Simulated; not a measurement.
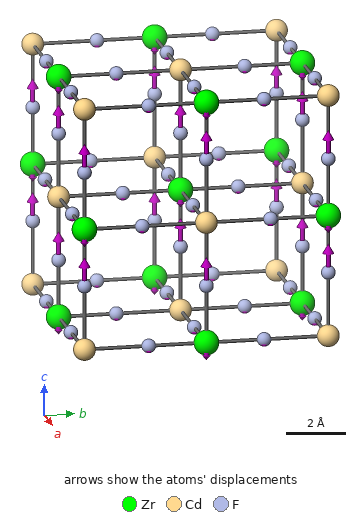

One vibrational mode of a crystal of ZrCdF$_{6}$ (a generated structure) at the zone centre. The purple arrows give the relative displacements of the atoms. Style: ball-and-stick. Shown: the conventional cell (4 times the calculation's cell), slightly off an axis. Lengths and directions refer to the drawn axes.

Theory: DFT PBE, scalar-relativistic, plane waves, PAW.

Input file:
```yaml
crystal:
  lattice:
    - [0.0, 4.2769167, 4.2769167]
    - [4.2769167, 0.0, 4.2769167]
    - [4.2769167, 4.2769167, 0.0]
  atoms:
    - { symbol: Zr, position: [0.5, 0.5, 0.5] }
    - { symbol: Cd, position: [0.0, 0.0, 0.0] }
    - { symbol: F, position: [0.73666, 0.26334, 0.26334] }
    - { symbol: F, position: [0.26334, 0.73666, 0.73666] }
    - { symbol: F, position: [0.26334, 0.73666, 0.26334] }
    - { symbol: F, position: [0.73666, 0.26334, 0.73666] }
    - { symbol: F, position: [0.26334, 0.26334, 0.73666] }
    - { symbol: F, position: [0.73666, 0.73666, 0.26334] }
basis:
  ecutwfc: 420
kpoints:
  mp_grid: { grid: [6, 6, 6] }
hamiltonian:
  xc: pbe
scf:
  occupations: { method: fixed }
output:
  eigenvalues: true
phonons:
  method: dfpt
  dielectric: true
  rigid_motions: translations
  eigenvectors: true
  qmesh: [2, 2, 2]
  temperatures: { t_max: 1000, t_step: 100 }
  qpath:
    path:
      - [[0.0, 0.0, 0.0], [0.5, 0.0, 0.5], [0.625, 0.25, 0.625]]
      - [[0.375, 0.375, 0.75], [0.0, 0.0, 0.0], [0.5, 0.5, 0.5], [0.5, 0.25, 0.75], [0.5, 0.0, 0.5]]
    npoints: 8
```

Launched with:
```bash
dft run input.yaml --threads 4 --pin off --max-ram 8192MiB --backend cpu --events-out ev --progress --plain --runs-dir out
```

Frequencies are those without the non-analytic (LO–TO) term.

Question: Give the symmetry, activity and frequency of this mode.

Answer: This is the T₁u mode (triply degenerate; one member of the set is drawn) at 474 cm⁻¹, optical level 7 of 8, counted from below, infrared-active by symmetry. The Cd atoms hardly move; of the bonds it mainly stretches F–Zr, some lengthening while others shorten; the kinetic energy is shared as F 79 %, Zr 21 %. Its infrared intensity is 58 (D/Å)²/amu for the set.

Run time: the PBE phonon run behind this took 6.1 min of wall time on 4 threads of Arm Neoverse V1, with a peak memory of 2.2 GiB. The host was shared, and the program was a development build.
